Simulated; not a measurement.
Consider La15Mg16 (cell with a defect).

```
La Mg
1.0
    -7.81693    7.81693    0.00000
    -7.81693    0.00000    7.81693
     0.00000    7.81693    7.81693
La Mg
15 16
Direct
  0.75000 0.75000 0.25000
  0.50000 0.50000 0.50000
  0.25000 0.75000 0.75000
  0.75000 0.25000 0.75000
  0.49682 0.49682 0.00318
  0.25000 0.75000 0.25000
  0.75000 0.25000 0.25000
  0.00318 0.49682 0.49682
  0.49682 0.00318 0.49682
  0.25000 0.25000 0.75000
  0.00318 0.49682 0.00318
  0.49682 0.00318 0.00318
  0.25000 0.25000 0.25000
  0.00318 0.00318 0.49682
  0.00000 0.00000 0.00000
  0.63170 0.63170 0.63170
  0.63170 0.63170 0.10491
  0.37470 0.37470 0.37470
  0.10491 0.63170 0.63170
  0.63170 0.10491 0.63170
  0.37470 0.37470 0.87591
  0.12530 0.62409 0.12530
  0.62409 0.12530 0.12530
  0.87591 0.37470 0.37470
  0.37470 0.87591 0.37470
  0.12530 0.12530 0.62409
  0.86830 0.39509 0.86830
  0.39509 0.86830 0.86830
  0.12530 0.12530 0.12530
  0.86830 0.86830 0.39509
  0.86830 0.86830 0.86830
```

Built by placing these elements on a known structure type; computed without spin polarisation.

These are results of an electronic-structure code, DFT PBEsol, scalar-relativistic, plane waves, PAW, not measurements.

> Predict the valence pseudo-density and electron localisation function between the atoms.

La–Mg (3.35 Å): the density is about 0.11 e/Å³ at the midpoint; the ELF is about 0.15 at the midpoint; no shared electron pair shows on this line.
La–La (3.86 Å): ρ is about 0.08 e/Å³ halfway; the ELF is about 0.15 at the midpoint; no localised pair shows between them.
La–Mg (3.45 Å): ρ at the midpoint is about 0.1 e/Å³; the ELF is about 0.15 at the midpoint (no localised pair shows between them).
La–Mg (3.57 Å): the density is about 0.09 e/Å³ at the midpoint; the ELF is about 0.15 at the midpoint; no shared electron pair shows on this line.

> Metal or insulator at this level of theory?

It has no gap at the Fermi level in this calculation.

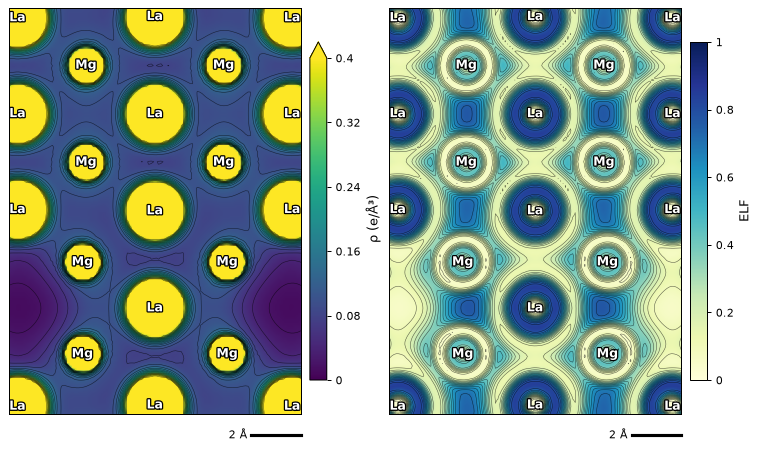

Computed valence pseudo-density and electron localisation function on the (011̄) plane of the calculation cell, in this order. 

The density is the valence pseudo-density of a PAW calculation; it isn't the true density close to the nuclei.

Time and hardware: the PBEsol relaxation behind this (31 atoms in its input) took 21 s (wall time) on 8 threads of Intel Xeon 6975P-C (Granite Rapids), with a peak memory of 3.8 GiB. Command: `dft run input.yaml --threads 8 --pin off --max-ram 14336MiB --backend cpu --events-out ev --progress --plain --runs-dir out`. The host was shared, and the program was a development build.
